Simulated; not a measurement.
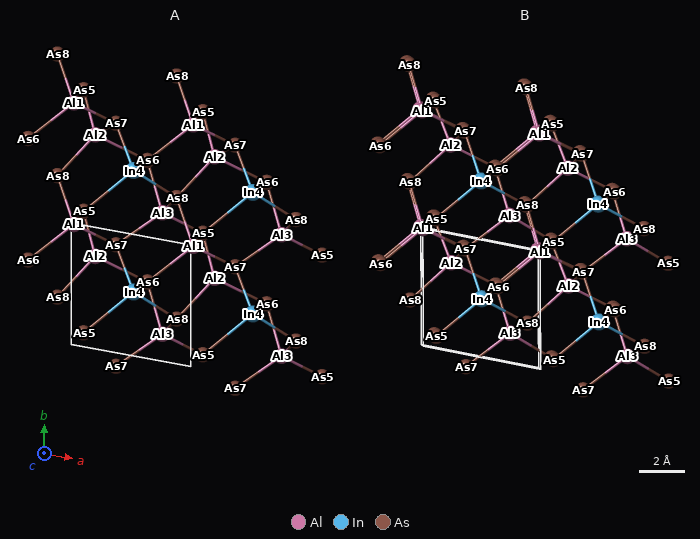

Two geometries of crystalline Al3InAs4 (a generated structure, set up in P1) (coarse preliminary run), drawn at one scale. One is the start of a relaxation, the other its converged end. The picture is a ball-and-stick view of the cell of the calculation, reduced to other axes, repeated 2 × 2 × 1 with one cell outlined, seen along the c axis. Lengths and directions refer to the drawn axes.

Computed with an electronic-structure code, DFT PBE, scalar-relativistic, plane waves, PAW. Settings: plane-wave cutoff 420 eV; k-point mesh 4 × 4 × 4; occupations gaussian; smearing width 0.1 eV; no spin polarisation; cell and atoms relaxed; force threshold 0.025 eV/Å; at most 60 steps.

Which of the two is the end point?

Structure B is the relaxed one. The energy falls by 0.862 eV per cell of the calculation in 2 accepted moves (3 points after the start). The largest force component goes from 1.4 to 0.016 eV/Å. Pressure: −0.91 GPa at the start and −0.05 GPa at the end. The SCF was repeated once at an unchanged geometry on a basis and grid sized afresh for the cell, which shifted the energy by 1.1 meV per cell of the calculation at most. The largest move relative to the cell is that of Al2, 0.29 Å roughly along [3 −1 −1]. By element the largest moves are Al 0.29 Å, In 0.17 Å, As 0.10 Å. Cell: a 5.887 → 5.854 Å (−0.6 %), b 5.996 → 5.831 Å (−2.8 %), c 7.051 → 7.138 Å (+1.2 %), α 65.7° → 65.9°, β 67.9° → 65.8°, γ 89.9° → 90.0°. Volume −3.9 %. Some distances before and after: Al2–As6 2.885 → 2.493 Å, In4–As5 2.903 → 2.653 Å, Al3–As6 2.641 → 2.492 Å, In4–As7 2.504 → 2.653 Å. Bond angles that change, for instance: As5–Al2–As8 117.5° → 108.1°, Al2–As5–Al3 103.1° → 111.9°, Al1–As8–In4 116.0° → 107.3°. Within 0.06 Å the space group is P1 at the start and I-42m at the end; at a tighter tolerance small leftover displacements or strains of the cell lower it.

The PBE cell relaxation behind this (8 atoms in its input) needed 4 min of wall time on one thread of Intel Xeon at 2.5 GHz (Skylake/Cascade Lake), with a peak memory of 0.62 GiB. The command was `dft run input.yaml --threads 1 --pin off --max-ram 2560MiB --backend cpu --events-out ev --progress --plain --runs-dir out`. The host was shared, so the time is rough. The program was a development build.
